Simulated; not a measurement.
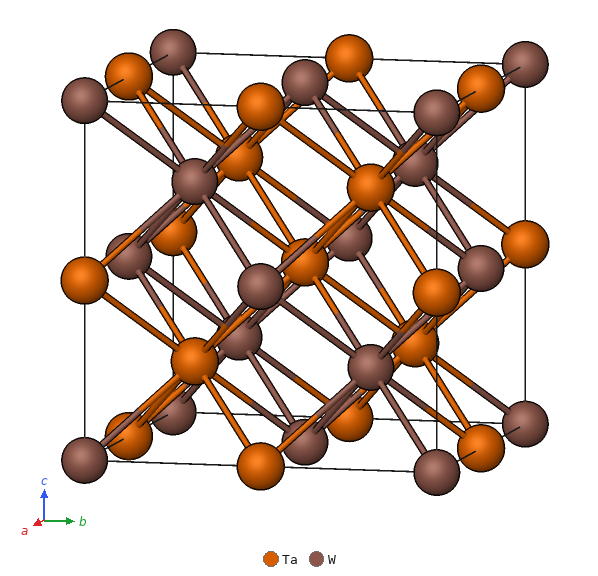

Structure drawing (ball-and-stick), viewed slightly off an axis. Atoms at the boundary of the conventional unit cell (the box) are drawn once for each face, edge or corner they touch.

TaW, space group Fd-3m (No. 227), a = 6.479 Å, b = 6.479 Å, c = 6.479 Å, α = 90.00°, β = 90.00°, γ = 90.00°. The structure was taken from a random cell made by a generator, so it need not be a real form of the compound. Earlier steps of the study, as a rule a relaxation of our own, may have changed the cell and positions, so they can lie some per cent off the listed ones. It went into a calculation with the program.

This one geometry was computed with an electronic-structure code (DFT, plane waves, PAW) at three levels of theory: PBEsol, PBE and r2SCAN.

> Which level gives the highest pressure at this volume, and what does that say about its equilibrium volume?

Highest: PBE (0.0 GPa), which points to the largest equilibrium volume. Lowest, with the smallest volume: PBEsol (-7.7 GPa). Levels within 0.5 GPa of each other can't be told apart.

> How does the band gap change with the level of theory?

All levels give a metal.

> Collect the results in a table.

| level | cutoff (eV) | k-mesh of the run's cell | gap (eV) | pressure (GPa) |
| --- | --- | --- | --- | --- |
| PBEsol | 420 | 12×12×12 | metal | -7.7 |
| PBE | 420 | 12×12×12 | metal | 0.0 |
| r2SCAN | 500 | 12×12×12 | metal | -3.6 |

Gaps are taken on the k-mesh or band path of each run.

Wall-clock times with 4 atoms in the input: PBEsol single point, 68 s; PBE single point, 70 s; r2SCAN single point, 86 s. They ran on one thread of Arm Neoverse V2. Launch command: `dft run input.yaml --threads 1 --pin off --max-ram 2560MiB --backend cpu --events-out ev --progress --plain --runs-dir out`. The times give a sense of scale, and aren't a controlled comparison. The hosts were shared, and the program was a development build.
